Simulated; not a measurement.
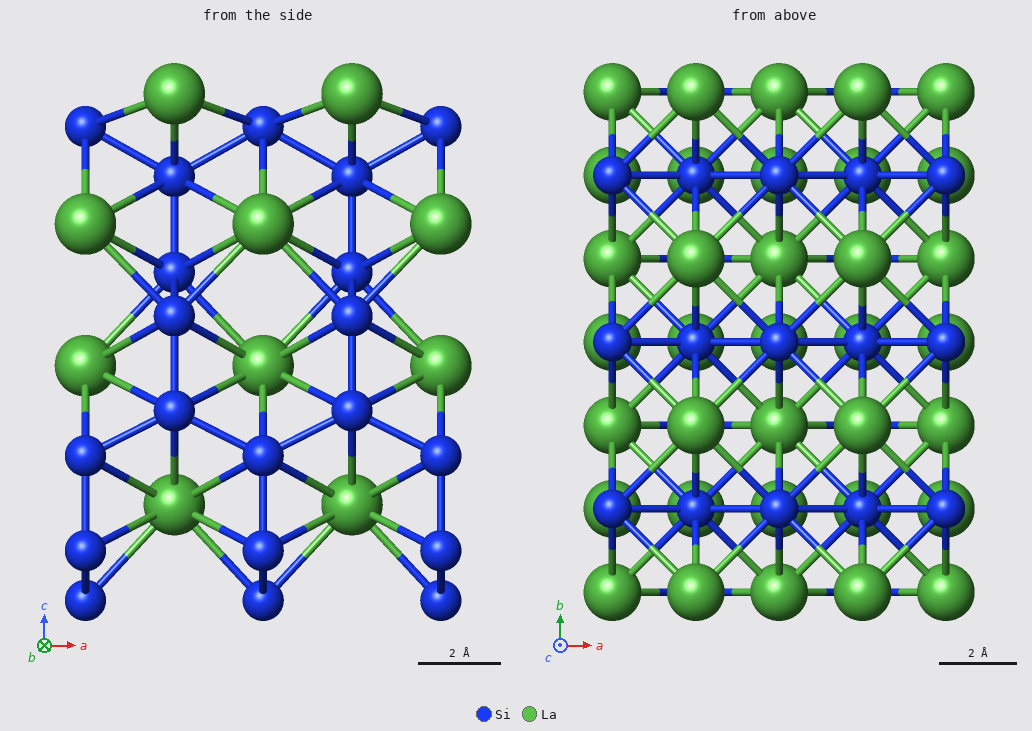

A ball-and-stick picture of a periodic slab, seen from the side and from above. The surface normal points up in side views; the vacuum is left out. 2×3 cells are drawn in the plane, with atoms at the edges repeated.

The cell holds 4 La, 8 Si. The slab was cut from bulk LaSi2 (I4_1/amd).

> Are the two faces alike, and what ends them?

The top face ends in La, the bottom face in Si. The faces differ, so the slab can carry a dipole.

> How far apart are the outermost atoms along the normal?

About 12 Å from the lowest to the highest atom.

> How are the atomic planes stacked?

Twelve planes: La / Si / Si / La / Si / Si / La / Si / Si / La / Si / Si.

> Which (hkl) is this?

(0 0 1).

Electronic-structure method: DFT r2SCAN, scalar-relativistic, plane waves, PAW. Parameters: 500 eV cutoff, Brillouin-zone sampling on an 8×8×1 mesh, Gaussian smearing of 0.1 eV, no spin polarisation.

> How large is the work function at the top and at the bottom?

2.23 eV at the top and 5.32 eV at the bottom.

It goes back to a structure type filled with these elements by a generator (whether the compound takes this form wasn't checked); a slab was cut from it. The atoms were relaxed in a fixed cell with DFT r2SCAN, scalar-relativistic, plane waves, PAW.

Run time: the r2SCAN relaxation behind this (12 atoms in its input) took 9.4 min of wall time on 2 threads of Arm Neoverse V1, with a peak memory of 1.9 GiB. Command: `dft run input.yaml --threads 2 --pin off --max-ram 5632MiB --backend cpu --events-out ev --progress --plain --runs-dir out`. The host was shared, so the time is rough. The program was a development build.
